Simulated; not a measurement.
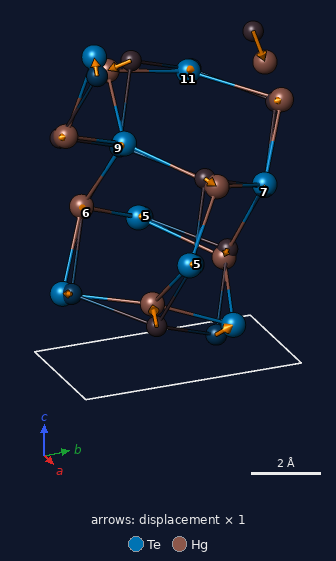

This is a relaxation of a slab of composition HgTe (cut from the F-43m phase). The starting structure is drawn faded, the final one solid; orange arrows show the displacements, at their true length.

Style: ball-and-stick. Shown: the cell of the calculation, outlined in the plane, without the vacuum, slightly off an axis.

The slab is the (2 1 0) face of HgTe.

The calculation used DFT PBEsol, scalar-relativistic, plane waves, PAW. (plane-wave cutoff 420 eV; k-point mesh 6 × 5 × 1; occupations gaussian; smearing width 0.1 eV; no spin polarisation; dipole correction; atoms relaxed in a fixed cell; force threshold 0.02 eV/Å; at most 60 steps)

What happened in the run?

The largest move relative to the layer's centre is that of a Hg atom, 1.03 Å at 21° to the normal (−c side). By element the largest moves are Hg 1.03 Å, Te 0.77 Å. The cell stays as it was. Near-neighbour distances that change, for instance: Te–Te 4.605 → 3.548 Å, Hg–Te 2.820 → 3.139 Å, Hg–Te 2.820 → 3.078 Å, Hg–Te 2.820 → 2.627 Å. Among the angles between lasting bonds that change: Te–Hg–Te 109.5° → 163.9°, Te–Hg–Te 109.5° → 147.6°, Te–Hg–Te 109.5° → 145.4°. After 10 accepted moves (11 points after the start) the energy has fallen by 1.854 eV per cell of the calculation. The largest force component goes from 1 to 0.02 eV/Å. The line search rejected the trial step at point 9 of the run, counted from 0. Cost: 12 min on 8 threads of Arm Neoverse V2, with other jobs on the host, peak memory 6.8 GiB.
